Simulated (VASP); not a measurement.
## Band-structure calculation of SiO2

The run: band-structure calculation of SiO2 (P4₂/mnm, 6 atoms in the cell). Method and program: DFT, PBEsol, plane waves, PAW (VASP 6.6.1).

The structure was built on a prototype by a generator. The geometry comes from this level: r2SCAN.

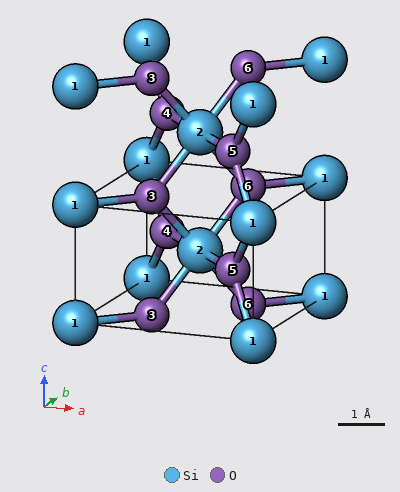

*The input geometry (ball-and-stick view of the cell of the calculation, repeated 1 × 1 × 2, seen slightly off an axis; atoms are numbered from 1 in the order of the input). An atom can appear more than once, as a periodic image.*

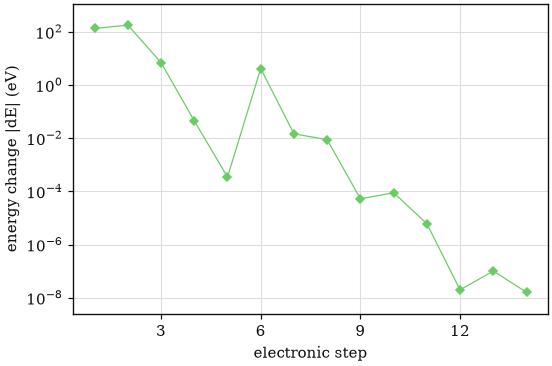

*Convergence of the self-consistent field: energy change |dE| against the electronic step.*

It takes 14 electronic steps. The density is held fixed in the first few steps, and dE rises again when its update begins.

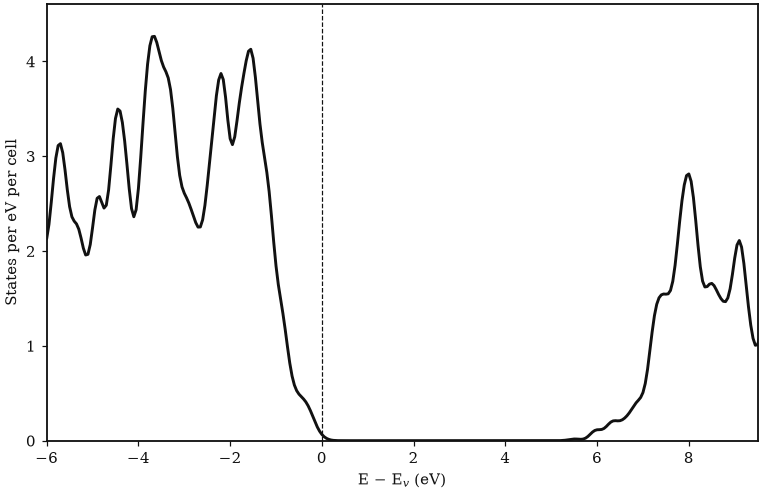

*Density of states (the curve is built from the levels of the k mesh with Gaussians 0.3 eV wide, which also blur the band edges), with energies from the valence-band top.*

There is a gap of 5.51 eV on the k-point mesh. Small ripples come from the finite k-point mesh.

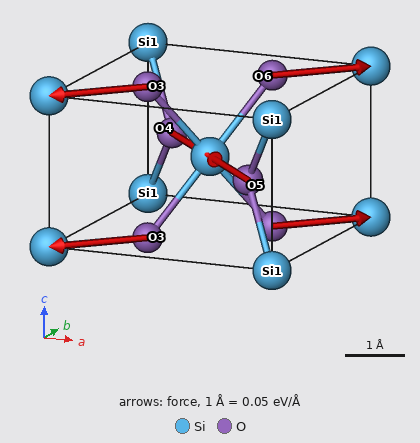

*Forces on the atoms as red arrows (ball-and-stick view of the cell of the calculation, seen slightly off an axis; atoms are numbered from 1 in the order of the input).*

The largest act on all 4 O atoms (0.09 eV/Å). The geometry is not a stationary point of this energy.

These pictures come from the run below.

### INCAR
```
ENCUT = 520.000000
SIGMA = 0.010000
EDIFF = 1.00e-07
GGA = PS
PREC = Accurate
IBRION = -1
ISIF = 2
ISMEAR = 0
NBANDS = 25
NELM = 120
NSW = 0
LASPH = .TRUE.
LCHARG = .TRUE.
LELF = .TRUE.
LWAVE = .FALSE.
LREAL = .FALSE.
```

### KPOINTS
```
KPOINTS created by Atomic Simulation Environment
0
Gamma
6 6 10
0 0 0
```

### KPOINTS_OPT
```
special points
6
Reciprocal
0.0000000000 0.0000000000 0.0000000000 1
0.0000000000 0.5000000000 0.0000000000 1
0.5000000000 0.5000000000 0.0000000000 1
0.0000000000 0.0000000000 0.5000000000 1
0.0000000000 0.5000000000 0.5000000000 1
0.5000000000 0.5000000000 0.5000000000 1
```

### POSCAR
```
Si O
 1.0000000000000000
     4.1851888035665503    0.0000000000000000   -0.0000000000000000
    -0.0000000000000000    4.1851888035665503   -0.0000000000000000
    -0.0000000000000000   -0.0000000000000000    2.6688398892931899
 Si  O
   2   4
Cartesian
  0.0000000000000000  0.0000000000000000  0.0000000000000000
  2.0925944017832747  2.0925944017832747  1.3344199446465950
  1.2810905169717908  1.2810905169717908 -0.0000000000000000
  0.8115038848114841  3.3736849187550662  1.3344199446465950
  3.3736849187550662  0.8115038848114841  1.3344199446465950
  2.9040982865947589  2.9040982865947589 -0.0000000000000000
```

Run as:
```bash
mpirun -np 1 vasp_std
```

### OSZICAR
```
N       E                     dE             d eps       ncg     rms          rms(c)
DAV:   1     0.134680651327E+03    0.13468E+03   -0.17697E+04  3016   0.124E+03
DAV:   2    -0.460981026012E+02   -0.18078E+03   -0.17314E+03  3834   0.278E+02
DAV:   3    -0.531460715472E+02   -0.70480E+01   -0.70147E+01  3971   0.521E+01
DAV:   4    -0.531912029903E+02   -0.45131E-01   -0.45115E-01  3538   0.485E+00
DAV:   5    -0.531915497574E+02   -0.34677E-03   -0.34670E-03  4048   0.406E-01    0.171E+01
DAV:   6    -0.490026720764E+02    0.41889E+01   -0.11571E+01  3819   0.227E+01    0.817E+00
DAV:   7    -0.489879563086E+02    0.14716E-01   -0.63490E-01  3767   0.464E+00    0.298E+00
DAV:   8    -0.489791402145E+02    0.88161E-02   -0.23953E-02  3789   0.134E+00    0.996E-01
DAV:   9    -0.489791929726E+02   -0.52758E-04   -0.54962E-03  3923   0.620E-01    0.252E-01
DAV:  10    -0.489792818064E+02   -0.88834E-04   -0.25609E-04  3723   0.118E-01    0.441E-02
DAV:  11    -0.489792756950E+02    0.61115E-05   -0.38634E-05  3933   0.446E-02    0.945E-03
DAV:  12    -0.489792756752E+02    0.19791E-07   -0.26336E-06  3613   0.121E-02    0.239E-03
DAV:  13    -0.489792757762E+02   -0.10103E-06   -0.23354E-07  3549   0.341E-03    0.275E-03
DAV:  14    -0.489792757602E+02    0.16038E-07   -0.72835E-09  2324   0.586E-04
   1 F= -.48979276E+02 E0= -.48979276E+02  d E =-.182223E-15
       N       E                     dE             ncg
DAV:   1     0.422203883638E+04   -0.47177E+04      300
DAV:   2     0.319104226258E+04   -0.10310E+04      388
DAV:   3     0.314951687717E+04   -0.41525E+02      391
DAV:   4     0.314922579708E+04   -0.29108E+00      366
DAV:   5     0.314922322972E+04   -0.25674E-02      392
DAV:   6     0.314922318726E+04   -0.42466E-04      398
DAV:   7     0.314922318630E+04   -0.95635E-06      375
DAV:   8     0.314922318628E+04   -0.24219E-07      294
```

### Parts of OUTCAR
```
k-points           NKPTS =     60   k-points in BZ     NKDIM =     60   number of bands    NBANDS=     25

   NELECT =      32.0000    total number of electrons

   dimension x,y,z NGX =    32 NGY =   32 NGZ =   20
   dimension x,y,z NGXF=    64 NGYF=   64 NGZF=   40

  energy-cutoff  :      520.00
  volume of cell :       46.75
      direct lattice vectors                 reciprocal lattice vectors
     4.185188804  0.000000000  0.000000000     0.238937847  0.000000000  0.000000000
     0.000000000  4.185188804  0.000000000     0.000000000  0.238937847  0.000000000
     0.000000000  0.000000000  2.668839889     0.000000000  0.000000000  0.374694639

 k-points in reciprocal lattice and weights: KPOINTS created by Atomic Simulation Env
   0.00000000  0.00000000  0.00000000       0.003
   0.16666667  0.00000000  0.00000000       0.011
   0.33333333  0.00000000  0.00000000       0.011
   0.50000000  0.00000000  0.00000000       0.006
   0.16666667  0.16666667  0.00000000       0.011
   0.33333333  0.16666667  0.00000000       0.022
   0.50000000  0.16666667  0.00000000       0.011
   0.33333333  0.33333333  0.00000000       0.011
   0.50000000  0.33333333  0.00000000       0.011
   0.50000000  0.50000000  0.00000000       0.003
   0.00000000  0.00000000  0.10000000       0.006
   0.16666667  0.00000000  0.10000000       0.022
   0.33333333  0.00000000  0.10000000       0.022
   0.50000000  0.00000000  0.10000000       0.011
   0.16666667  0.16666667  0.10000000       0.022
   0.33333333  0.16666667  0.10000000       0.044
   0.50000000  0.16666667  0.10000000       0.022
   0.33333333  0.33333333  0.10000000       0.022
   0.50000000  0.33333333  0.10000000       0.022
   0.50000000  0.50000000  0.10000000       0.006
   0.00000000  0.00000000  0.20000000       0.006
   0.16666667  0.00000000  0.20000000       0.022
   0.33333333  0.00000000  0.20000000       0.022
   0.50000000  0.00000000  0.20000000       0.011
   0.16666667  0.16666667  0.20000000       0.022
   0.33333333  0.16666667  0.20000000       0.044
   0.50000000  0.16666667  0.20000000       0.022
   0.33333333  0.33333333  0.20000000       0.022
   0.50000000  0.33333333  0.20000000       0.022
   0.50000000  0.50000000  0.20000000       0.006
   0.00000000  0.00000000  0.30000000       0.006
   0.16666667  0.00000000  0.30000000       0.022
   0.33333333  0.00000000  0.30000000       0.022
   0.50000000  0.00000000  0.30000000       0.011
   0.16666667  0.16666667  0.30000000       0.022
   0.33333333  0.16666667  0.30000000       0.044
   0.50000000  0.16666667  0.30000000       0.022
   0.33333333  0.33333333  0.30000000       0.022
   0.50000000  0.33333333  0.30000000       0.022
   0.50000000  0.50000000  0.30000000       0.006
   0.00000000  0.00000000  0.40000000       0.006
   0.16666667  0.00000000  0.40000000       0.022
   0.33333333  0.00000000  0.40000000       0.022
   0.50000000  0.00000000  0.40000000       0.011
   0.16666667  0.16666667  0.40000000       0.022
   0.33333333  0.16666667  0.40000000       0.044
   0.50000000  0.16666667  0.40000000       0.022
   0.33333333  0.33333333  0.40000000       0.022
   0.50000000  0.33333333  0.40000000       0.022
   0.50000000  0.50000000  0.40000000       0.006
   0.00000000  0.00000000  0.50000000       0.003
   0.16666667  0.00000000  0.50000000       0.011
   0.33333333  0.00000000  0.50000000       0.011
   0.50000000  0.00000000  0.50000000       0.006
   0.16666667  0.16666667  0.50000000       0.011
   0.33333333  0.16666667  0.50000000       0.022
   0.50000000  0.16666667  0.50000000       0.011
   0.33333333  0.33333333  0.50000000       0.011
   0.50000000  0.33333333  0.50000000       0.011
   0.50000000  0.50000000  0.50000000       0.003

 E-fermi :   8.1644

 k-point     1 :       0.0000    0.0000    0.0000
  band No.  band energies     occupation
      1     -14.4223      2.00000
      2     -10.7515      2.00000
      3     -10.7515      2.00000
      4     -10.5256      2.00000
      5      -2.7953      2.00000
      6       1.6286      2.00000
      7       1.6286      2.00000
      8       1.7846      2.00000
      9       2.6958      2.00000
     10       2.9708      2.00000
     11       4.9653      2.00000
     12       4.9653      2.00000
     13       5.5859      2.00000
     14       7.2286      2.00000
     15       7.2286      2.00000
     16       8.1142      2.00000
     17      13.6249      0.00000
     18      14.6378      0.00000
     19      16.4458      0.00000
     20      16.4458      0.00000
     21      18.9768      0.00000
     22      19.6435      0.00000
     23      22.2263      0.00000
     24      22.2263      0.00000
     25      23.7228      0.00000

 k-point     2 :       0.1667    0.0000    0.0000
  band No.  band energies     occupation
      1     -14.2762      2.00000
      2     -11.4286      2.00000
      3     -10.6770      2.00000
      4     -10.1583      2.00000
      5      -2.6032      2.00000
      6       0.8807      2.00000
      7       1.6800      2.00000
      8       2.3310      2.00000
      9       2.8059      2.00000
     10       3.5534      2.00000
     11       4.7035      2.00000
     12       5.0284      2.00000
     13       5.6304      2.00000
     14       6.6321      2.00000
     15       7.1784      2.00000
     16       7.8935      2.00000
     17      14.0672      0.00000
     18      14.8853      0.00000
     19      16.4977      0.00000
     20      16.5309      0.00000
     21      19.4272      0.00000
     22      19.8660      0.00000
     23      21.4682      0.00000
     24      21.6405      0.00000
     25      23.4933      0.00000

 k-point     3 :       0.3333    0.0000    0.0000
  band No.  band energies     occupation
      1     -13.8489      2.00000
      2     -12.3283      2.00000
      3     -10.4774      2.00000
      4     -10.0644      2.00000
      5      -2.0713      2.00000
      6      -0.2477      2.00000
      7       2.3622      2.00000
      8       3.1227      2.00000
      9       3.2724      2.00000
     10       4.0734      2.00000
     11       4.1724      2.00000
     12       5.1978      2.00000
     13       5.3218      2.00000
     14       5.5875      2.00000
     15       7.0609      2.00000
     16       7.3709      2.00000
     17      14.9947      0.00000
     18      15.5016      0.00000
     19      16.7158      0.00000
     20      16.8695      0.00000
     21      19.3052      0.00000
     22      20.0490      0.00000
     23      20.5095      0.00000
     24      21.8123      0.00000
     25      22.8971      0.00000

 k-point     4 :       0.5000    0.0000    0.0000
  band No.  band energies     occupation
      1     -13.1759      2.00000
      2     -13.1759      2.00000
      3     -10.2280      2.00000
      4     -10.2280      2.00000
      5      -1.2678      2.00000
      6      -1.2678      2.00000
      7       3.5238      2.00000
      8       3.5238      2.00000
      9       3.6039      2.00000
     10       3.6039      2.00000
     11       4.1974      2.00000
     12       4.1974      2.00000
     13       5.4145      2.00000
     14       5.4145      2.00000
     15       7.0303      2.00000
     16       7.0303      2.00000
     17      15.7374      0.00000
     18      15.7374      0.00000
     19      17.0170      0.00000
     20      17.0170      0.00000
     21      18.9789      0.00000
     22      18.9789      0.00000
     23      21.5184      0.00000
     24      21.5184      0.00000
     25      22.8441      0.00000

 k-point     5 :       0.1667    0.1667    0.0000
  band No.  band energies     occupation
      1     -14.1339      2.00000
      2     -11.6180      2.00000
      3     -10.8494      2.00000
      4     -10.0573      2.00000
      5      -2.3822      2.00000
      6       0.7942      2.00000
      7       1.5262      2.00000
      8       2.6150      2.00000
      9       2.9135      2.00000
     10       3.8937      2.00000
     11       4.6445      2.00000
     12       4.9322      2.00000
     13       5.6282      2.00000
     14       6.2790      2.00000
     15       6.9669      2.00000
     16       7.7095      2.00000
     17      14.3477      0.00000
     18      15.1436      0.00000
     19      16.3463      0.00000
     20      16.9457      0.00000
     21      19.7047      0.00000
     22      20.0963      0.00000
     23      20.8948      0.00000
     24      21.4541      0.00000
     25      23.4257      0.00000

 [... the levels of 54 k-points are left out ...]

 k-point    60 :       0.5000    0.5000    0.5000
  band No.  band energies     occupation
      1     -11.3560      2.00000
      2     -11.3560      2.00000
      3     -10.1568      2.00000
      4     -10.1568      2.00000
      5      -2.7184      2.00000
      6      -2.7184      2.00000
      7      -0.1405      2.00000
      8      -0.1405      2.00000
      9       3.5478      2.00000
     10       3.5478      2.00000
     11       3.5983      2.00000
     12       3.5983      2.00000
     13       6.3290      2.00000
     14       6.3290      2.00000
     15       6.5509      2.00000
     16       6.5509      2.00000
     17      15.1722      0.00000
     18      15.1722      0.00000
     19      18.9067      0.00000
     20      18.9067      0.00000
     21      19.6089      0.00000
     22      19.6089      0.00000
     23      21.9034      0.00000
     24      21.9034      0.00000
     25      23.6477      0.00000

  Total        0.7915272      0.7915272      1.4062714     -0.0000000      0.0000000      0.0000000
  in kB       27.1283749     27.1283749     48.1977867     -0.0000000      0.0000000      0.0000000
  external PRESSURE =      34.1515122 kB  Pullay stress =       0.0000000 kB

 POSITION                                       TOTAL-FORCE (eV/Angst)
 -----------------------------------------------------------------------------------
      0.00000      0.00000      0.00000        -0.000000      0.000000      0.000000
      2.09259      2.09259      1.33442        -0.000000      0.000000      0.000000
      1.28109      1.28109      0.00000        -0.064530     -0.064530      0.000000
      0.81150      3.37368      1.33442         0.064530     -0.064530      0.000000
      3.37368      0.81150      1.33442        -0.064530      0.064530     -0.000000
      2.90410      2.90410      0.00000         0.064530      0.064530     -0.000000
 -----------------------------------------------------------------------------------
    total drift:                                0.000000     -0.000000      0.000000

  FREE ENERGIE OF THE ION-ELECTRON SYSTEM (eV)
  ---------------------------------------------------
  free  energy   TOTEN  =       -48.9792757602 eV

  energy  without entropy=      -48.9792757602  energy(sigma->0) =      -48.97927576
```

### Key numbers

```tsv
quantity	value
outcome	converged
space group (tolerance 0.01 Å)	P4₂/mnm (136)
electrons treated	32
free energy	−48.9793 eV
Fermi energy	8.164 eV
band gap	5.51 eV
pressure	3.42 GPa
largest force (length of the vector)	0.091 eV/Å
hardware	1 CPU thread, shared host
wall time	40 s
peak memory	0.22 GiB
```

Hardware used: one MPI rank of Intel Xeon Platinum 8488C. The machine was shared with other jobs.
